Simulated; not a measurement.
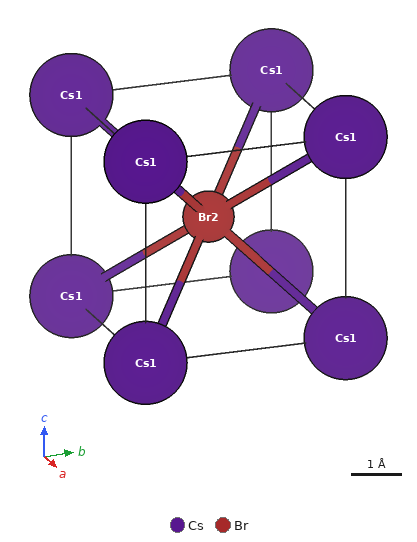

Fig. 1: The structure (ball-and-stick view of the cell of the calculation, seen at an oblique angle; atoms are numbered from 1 in the order of the input). Near neighbours in the crystal (not all of them lie inside the picture): Cs has 8 Br at 3.74 Å; Br has 8 Cs at 3.74 Å.

## CsBr: GW calculation

- system: CsBr (Pm-3m, 2 atoms in the cell)
- method: DFT, HSE06, plane waves, PAW, no spin polarisation (unnamed code)

The structure was built on a prototype by a generator. The geometry comes from this level: r2SCAN. It belongs to a series of runs on one base structure; here: G0W0 settings. Figures and captions count atoms from 1; the log counts them from 0 in places.

## The input
```yaml
crystal:
  lattice:
    - [4.3193779122, 0.0, 0.0]
    - [0.0, 4.3193779122, 0.0]
    - [0.0, 0.0, 4.3193779122]
  atoms:
    - { symbol: Cs, position: [0.0, 0.0, 0.0] }
    - { symbol: Br, position: [0.5, 0.5, 0.5] }
kpoints:
  mp_grid: { grid: [2, 2, 2] }
hamiltonian:
  xc: hse06
scf:
  occupations: { method: fixed }
gw:
  n_empty_bands: 25
  ecut_chi: 100
  qp_bands: [v1, c1]
  qp_kpoints: band_edges
  screening: { model: contour_deformation }
```

Machine: 4 threads of Arm Neoverse N1, 16 GiB of memory available, shared host.

Run as:
```bash
dft run input.yaml --threads 4 --pin off --max-ram 3686MiB --backend cpu --events-out ev --progress --plain --runs-dir out
```

## What the program printed
```
exact exchange: scf.exx.singularity resolves to wigner_seitz, which cuts the screened interaction at the faces of the exchange supercell's Wigner-Seitz cell, so that each pair interacts once, at the shortest of its separations (the periodic images that this leaves out come, for a point-like exchange hole, to about 0.029 eV on a filled level). The cut falls within the interaction's reach, and what an exchange supercell this small leaves in the energy, the band gaps and, where it is computed, the pressure is not bounded here. The exchange supercell (the smallest cell that an SCF of this deck is solved on times the 2×2×2 mesh of the exchange sum) has its nearest image at L = 8.64 Å, 1.80 times the interaction's range 1/ω = 4.81 Å. A denser mesh of the exchange sum (kpoints.mp_grid; where a k-mesh is refused, the cell repeated along its short axes), shrinks what is left. The k-mesh (kpoints.mp_grid) can leave an error of its own, as it does under a semilocal functional: two runs of this structure under PBE, one on that k-mesh and one on a denser one or on the cell repeated (per cell), show about how large it is in the energy; in a metal the hybrid's can be larger than they show. Converge the k-mesh under the hybrid itself. See scf.exx.q_mesh
Engine: dft, aarch64-unknown-linux-gnu
Pseudopotentials: kind: paw
Pseudopotential: Cs, paw, valence charge 9, recommended cutoff 420 eV (normal), Cs.paw
Pseudopotential: Br, paw, valence charge 7, recommended cutoff 420 eV (normal), Br.paw
Functional definition: HSE06
  parameter a = 0.25
  parameter omega = 0.11/bohr
  exchange = pbe_x - a*pbe_x_sr(omega) + a*exact_x_sr(omega)
  correlation = pbe_c
davidson cushion auto → on  (no smearing: the cushion is to keep the highest requested band from converging to the state above it; pin scf.eigensolver.cushion to override)
Crystal: 2 atoms, lattice volume = 80.587 Å³
Basis set: ecut = 420 eV, 1575 PW (Γ)
Bands: 12, of which v1, the nominal top of the filled ones, is band 8 counted from 1 (7 counted from 0)
Symmetry: 48 space group operations
Space group: Pm-3m (ITA 221), of the structure as read, at distance tolerance 4.3e-5 Å
k-points: 4 of 8
Non-local potential: Cs, projectors of the file, l = 0: 3, l = 1: 2, l = 2: 2, l = 3: 2
Non-local potential: Br, projectors of the file, l = 0: 2, l = 1: 2, l = 2: 2
PAW form: soft (Blöchl's): semilocal exchange-correlation on the pseudo side does not see the compensation charge
PAW frozen core: Cs, regenerated for the run's functional, and the local potential with it (the file was generated under x = pbe(κ = 0.804, μ = 0.2195149727645171), c = pbe(β = 0.06672455060314922))
PAW frozen core: Br, regenerated for the run's functional, and the local potential with it (the file was generated under x = pbe(κ = 0.804, μ = 0.2195149727645171), c = pbe(β = 0.06672455060314922))
PAW one-centre angular grid: Cs, 194 points (default); XC on 96 Gauss nodes
PAW one-centre angular grid: Br, 110 points (default); XC on 64 Gauss nodes
Initial density: superposition of atomic densities (neutral atoms: chi_scale 0, normalization atom), corrected by the library's trained network
Initial wavefunctions: pseudopotential atomic-orbital guess
Functional: x = pbe(κ = 0.804, μ = 0.2195149727645171), c = pbe(β = 0.06672455060314922), warm-up for x = pbe(κ = 0.804, μ = 0.2195149727645171) + 0.25 (exact − pbe) at short range (hse, ω = 0.20786987370883472 Å⁻¹), c = pbe(β = 0.06672455060314922); HSE06 as pw.x's `hse` composes it (authors' and Libxc's form: `xc: wpbeh`)
SCF iter   1: F=—  HF=-8457.320275 eV  |F-HF|=—  |Δ(HF+E_count)|=         —  Δρ=1.02e-3  dr2=1.89e-3  ethr=1.77e-3  ⟨swp⟩=3.0  Hψ=387  notcnv=0
preconditioner: auto → none  [insulator: Δε(μ)=4.417 eV  Ē_g=11.626 eV  n_scr=18 (ndim 8)  ℏωp=15.5 eV  f_vac=0.000]
iter 2 solved again at ethr=1.05e-6 eV; its pass at ethr=1.18e-5 eV (dr2=1.67e-4 eV) is discarded
SCF iter   2: F=-8457.320227 eV  HF=-8457.320199 eV  |F-HF|=2.84e-5  |Δ(HF+E_count)|=   7.60e-5  Δρ=5.37e-4  dr2=1.67e-4  ethr=1.05e-6  ⟨swp⟩=3.0  Hψ=292  notcnv=0
SCF 1 stopped early in 2 iterations: F = -8457.320227 eV  dr2 = 1.67e-4
  greatest PAW one-centre occupation: 0.925 electrons in one spin orbital (limit 2), on the Cs atom at site 0 (counted from 0), in its partial waves of l = 0
Initial density: handed on by an earlier stage of this run
Initial wavefunctions: those handed on with the density
Functional: x = pbe(κ = 0.804, μ = 0.2195149727645171) + 0.25 (exact − pbe) at short range (hse, ω = 0.20786987370883472 Å⁻¹), c = pbe(β = 0.06672455060314922); HSE06 as pw.x's `hse` composes it (authors' and Libxc's form: `xc: wpbeh`)
Exchange kernel: α = 0.2500, screened, ω = 0.2079 Å⁻¹, Wigner–Seitz truncation, v(0) = 826.0305 eV·Å³, q-mesh 2×2×2, nearest image of the exchange supercell L = 8.64 Å, pair-density grid 18×18×18, without the augmentation charges, whose exchange is taken in its separable form by FFT convolution over the k-point mesh (sized by the pseudopotential files, 30×30×30 at the most)
Frozen-core exchange: fock
SCF iter   1: F=—  HF=-8464.320467 eV  |F-HF|=—  |Δ(HF+E_count)|=         —  Δρ=2.71e-3  dr2=5.40e-3  ethr=1.04e-5  ⟨swp⟩=6.5  Hψ=233  notcnv=0
preconditioner: auto → none  [insulator: Δε(μ)=5.627 eV  Ē_g=13.158 eV  n_scr=18 (ndim 8)  ℏωp=15.5 eV  f_vac=0.000]
SCF iter   2: F=—  HF=-8464.318824 eV  |F-HF|=—  |Δ(HF+E_count)|=   1.64e-3  Δρ=1.26e-3  dr2=9.10e-4  ethr=1.04e-5  ⟨swp⟩=3.2  Hψ=141  notcnv=0
SCF iter   3: F=—  HF=-8464.320318 eV  |F-HF|=—  |Δ(HF+E_count)|=   1.49e-3  Δρ=3.56e-4  dr2=1.57e-4  ethr=4.78e-6  ⟨swp⟩=2.5  Hψ=115  notcnv=0
SCF iter   4: F=—  HF=-8464.320278 eV  |F-HF|=—  |Δ(HF+E_count)|=   3.93e-5  Δρ=3.76e-5  dr2=2.14e-6  ethr=9.34e-7  ⟨swp⟩=3.5  Hψ=134  notcnv=0
SCF iter   5: F=-8464.320294 eV  HF=-8464.320294 eV  |F-HF|=2.52e-7  |Δ(HF+E_count)|=   1.56e-5  Δρ=2.13e-5  dr2=6.59e-7  ethr=5.72e-9  ⟨swp⟩=5.0  Hψ=201  notcnv=0
SCF 2 stopped early in 5 iterations: F = -8464.320294 eV  dr2 = 6.59e-7
  greatest PAW one-centre occupation: 0.928 electrons in one spin orbital (limit 2), on the Cs atom at site 0 (counted from 0), in its partial waves of l = 0
hybrid outer 1: dexx = +2.213e-3 eV, tail = 9.66e-6 eV
Exchange kernel: α = 0.2500, screened, ω = 0.2079 Å⁻¹, Wigner–Seitz truncation, v(0) = 826.0305 eV·Å³, q-mesh 2×2×2, nearest image of the exchange supercell L = 8.64 Å, pair-density grid 18×18×18, without the augmentation charges, whose exchange is taken in its separable form by FFT convolution over the k-point mesh (sized by the pseudopotential files, 30×30×30 at the most)
Frozen-core exchange: fock
SCF iter   1: F=—  HF=-8464.320586 eV  |F-HF|=—  |Δ(HF+E_count)|=         —  Δρ=2.82e-5  dr2=2.90e-7  ethr=3.02e-7  ⟨swp⟩=3.0  Hψ=132  notcnv=0
preconditioner: auto → none  [insulator: Δε(μ)=5.604 eV  Ē_g=13.158 eV  n_scr=18 (ndim 8)  ℏωp=15.5 eV  f_vac=0.000]
iter 2 solved again at ethr=1.37e-10 eV; its pass at ethr=1.43e-9 eV (dr2=2.19e-8 eV) is discarded
SCF iter   2: F=-8464.320586 eV  HF=-8464.320586 eV  |F-HF|=5.04e-10  |Δ(HF+E_count)|=   1.57e-9  Δρ=9.24e-6  dr2=2.63e-8  ethr=1.37e-10  ⟨swp⟩=2.8  Hψ=275  notcnv=0
SCF 3 converged in 2 iterations: F = -8464.320586 eV  dr2 = 2.63e-8
hybrid outer 2: dexx = +1.451e-7 eV, tail = 6.25e-8 eV, Δε = 1.26e-3 eV (about 9.37e-5 eV left of the loop's levels)
NSCF: frozen V_eff on 4 k-points
Exchange-term sweep: 0 of 4 (spin, k) points
Exchange-term sweep: 1 of 4 (spin, k) points
Exchange-term sweep: 2 of 4 (spin, k) points
Exchange-term sweep: 3 of 4 (spin, k) points
Exchange-term sweep: 4 of 4 (spin, k) points
G₀W₀ screening: q 1/4
G₀W₀ screening: q 2/4
G₀W₀ screening: q 3/4
G₀W₀ screening: q 4/4
G₀W₀ self-energy: k 1/4
G₀W₀ self-energy: k 2/4
G₀W₀ self-energy: k 3/4
G₀W₀ self-energy: k 4/4
hybrid SCF converged: 2 outer / 7 inner (+2 warm-up), last move |dexx| = 1.45e-7 eV, tail = 6.25e-8 eV
Stability not checked: this state was not tested for a lower state beside it, because the functional holds exact exchange (a hybrid, or Hartree-Fock), whose exchange loop this test does not read (fock_operator; see scf.lower_state_search)
Free energy (F): -8464.320586 eV
Frozen-core exchange: fock
Harris-Foulkes:  -8464.320586 eV  (|F-HF|=5.04e-10)
Internal energy: -8464.320586 eV  (E = F + TS)
E sigma→0 (E₀):  -8464.320586 eV
Fermi energy:    2.131923 eV
--- Per-component energies (eV) ---
  E_band       = -79.415568
  E_kinetic    = 277.192897
  E_local      = -422.870549  (includes V_loc(G=0)·N_el)
  E_nonlocal   = 100.081884
  E_hartree    = 125.356634
  E_xc         = -349.307272
  E_vxc        = -186.246606  (∫ρ·V_xc dr)
  E_exx        = -29.551546  (= α·E_x^exact, valence–valence)
  E_paw        = -7381.453765  (= ΣΔE_a)
  E_vpaw       = -39.183540  (= ΣTr[D̂ρ^β])
  E_aug_tail   = -0.000002  (compensation charges beyond the density's cutoff)
  E_ewald      = -783.247849
  E_core_change = -0.521018  (= ΣΔE_core)
  E_smearing   = -0.000000  (= −TS)
  E_closure    = 0.000000  (closes the sum)
  Σ components = -8464.320586   (vs F -8464.320586, Δ=1.82e-12)
--- Band table (eV) ---
  k-point 0: bands = ["-19.0318", "-11.1795", "-4.6488", "-4.6488", "-4.6488", "2.1308", "2.1308", "2.1308", "7.7352", "8.1827"]
  k-point 1: bands = ["-18.9784", "-11.1975", "-5.0034", "-4.5399", "-4.5399", "0.8234", "1.9329", "1.9329", "9.2257", "10.5719"]
  k-point 2: bands = ["-18.9329", "-11.0751", "-5.2252", "-5.2252", "-4.4769", "1.5480", "1.5480", "2.1319", "8.5121", "8.7907"]
  k-point 3: bands = ["-18.8905", "-10.9954", "-5.0314", "-5.0314", "-5.0314", "0.9723", "0.9723", "0.9723", "11.6687", "11.6687"]
  guard bands above this table: 2 of the run's 12 bands. The solve was not asked for them (output.publish_guard_bands: true or output.eigenvalues: true publishes all)
--- G₀W₀: contour deformation, 5 samples at zero and on the imaginary axis and 1 off it, 8 q-points, 25 empty bands' worth ---
  eigenvalues of the whole cell's RPA ε∞ on this k-mesh (on a slab, of 1 + 4πα/V) = 2.8207, 2.8207, 2.8207; static W/v taken at q = 0 is 0.354519
  bands read: the sum over 33 bands ends inside a degenerate multiplet in 2 slots, whose members it reads at an even weight; the widest, k=1: bands 33 to 34 (counted from 1) at 1/2 each
  gw.qp_kpoints: band_edges: 4 of 4 stored k-points solved, in 1 pass; an edge of the gap read off the rows below is read off those points alone
    ik  band        ε_KS         Σx   Σc(E_QP)       V_xc       Z   E_QP_lin       E_QP  E_QP is
     0     8      2.1308   -19.6405     2.8553   -16.4799  0.8227     1.8244     1.8254  root
     0     9      7.7352    -4.7774    -2.8895    -8.5870  0.8613     8.6629     8.6554  root
     1     8      1.9329   -19.1933     2.8633   -15.9826  0.8211     1.5842     1.5855  root
     1     9      9.2257    -3.9655    -2.9664    -7.9695  0.8533    10.2746    10.2633  root
     2     8      2.1319   -19.5666     2.8894   -16.3637  0.8216     1.8174     1.8185  root
     2     9      8.5121    -4.0227    -2.8183    -7.8116  0.8596     9.4915     9.4827  root
     3     8      0.9723   -17.8191     2.7775   -14.5238  0.8179     0.4515     0.4546  root
     3     9     11.6687    -7.1047    -2.8524   -11.4897  0.8432    13.2325    13.2013  root
```

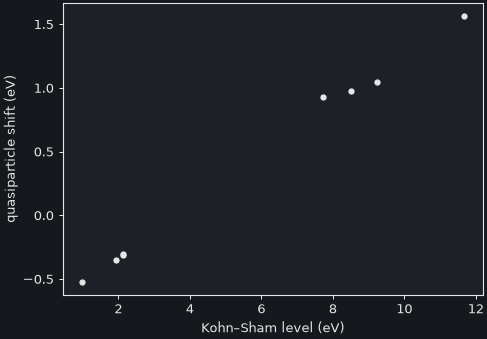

Fig. 2: Quasiparticle corrections (linearised) against the Kohn–Sham levels, for the bands and k-points computed. On this mesh the gap goes from 5.60 to 6.83 eV.

## Summary

- outcome: converged
- space group (tolerance 0.01 Å): Pm-3m (221)
- electrons treated: 16
- free energy: −8464.3206 eV
- Fermi energy: 2.132 eV
- gap on the k-point mesh: 5.60 eV
- quasiparticle gap on the mesh: 6.83 eV
- wall time: 8.8 s (CPU time 25 s)
- peak memory: 0.43 GiB

## Notes

Settings noted for this run: G0W0 settings. The GW levels are not extrapolated in basis or mesh. The k-point mesh may be coarse for a cell of this size, so the results may not be converged.
